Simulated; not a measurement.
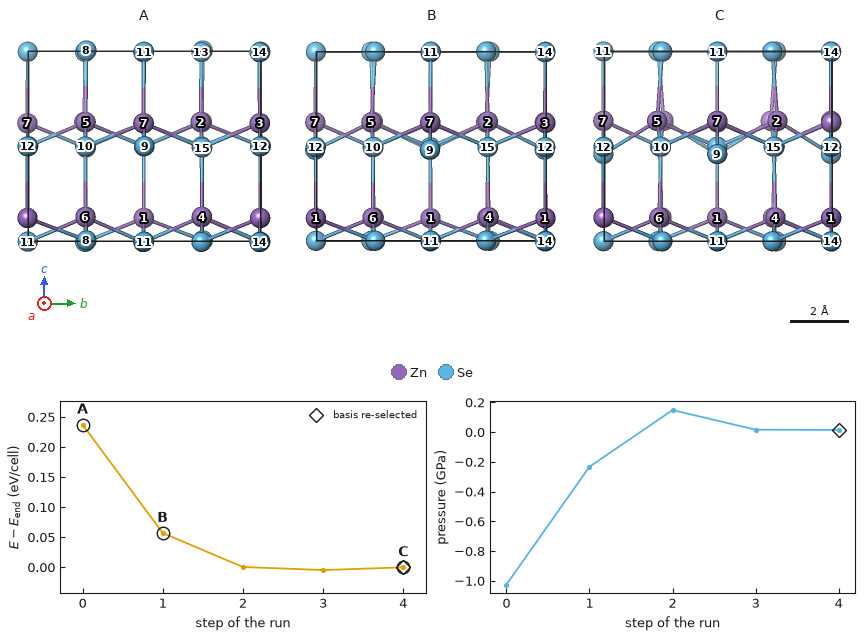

Frames of a relaxation of crystalline Zn7Se8 (a generated structure, set up in P1) (coarse preliminary run), marked on the history of the run. The picture is a ball-and-stick view of the larger cell on standard axes (2 times the calculation's cell) (origin shifted), seen along the a axis.

Case: 1 of 8 Zn atoms taken out at random.

The calculation used DFT PBE, scalar-relativistic, plane waves, PAW. (plane-wave cutoff 420 eV; k-point mesh 2 × 2 × 2; occupations gaussian; smearing width 0.1 eV; mesh shifted by (0.5, 0.5, 0.5); no spin polarisation; cell and atoms relaxed; force threshold 0.04 eV/Å; at most 50 steps)

Q: Describe the path.

A: The atom that moves furthest relative to the cell is Se9 (0.27 Å roughly along [−1 0 −2]). By element the largest moves are Se 0.27 Å, Zn 0.18 Å. The volume changes by −4.3 %, with a 14.040 → 13.737 Å (−2.2 %), b 8.106 → 7.935 Å (−2.1 %), c 8.106 → 8.044 Å (−0.8 %), β 125.3° → 124.7°. Among the contacts that change: Zn2–Se9 2.534 → 2.446 Å, Zn7–Se9 2.525 → 2.446 Å, Zn5–Se8 2.496 → 2.425 Å, Zn7–Se11 2.492 → 2.426 Å. Among the angles between lasting bonds that change: Se9–Zn7–Se11 108.5° → 123.1°, Se9–Zn2–Se13 108.6° → 123.1°, Se8–Zn5–Se9 110.9° → 123.0°. The space group stays P1 (No. 1). The energy falls by 0.237 eV per cell of the calculation in 3 accepted moves (4 points after the start). Largest force component: 0.47 eV/Å at the start, 0.039 eV/Å at the end. Pressure: −1.02 GPa at the start and 0.02 GPa at the end. The SCF was repeated once at an unchanged geometry on a basis and grid sized afresh for the cell, which shifted the energy by 4.5 meV per cell of the calculation at most. The run took 45 s on 4 threads of Intel(R) Xeon(R) Platinum 8488C (Sapphire Rapids), with other jobs on the host, peak memory 1.3 GiB. Energy changes below include the shifts from bases selected anew. From step 0 to 1: Se9 moves most (0.13 Å), volume −3.0 %, energy −0.180 eV per cell of the calculation. From step 1 to 4: Se9 moves most (0.15 Å), volume −1.4 %, energy −57.1 meV per cell of the calculation.

Limits of the set-up: the k-point mesh may be coarse for a cell with partly filled bands.
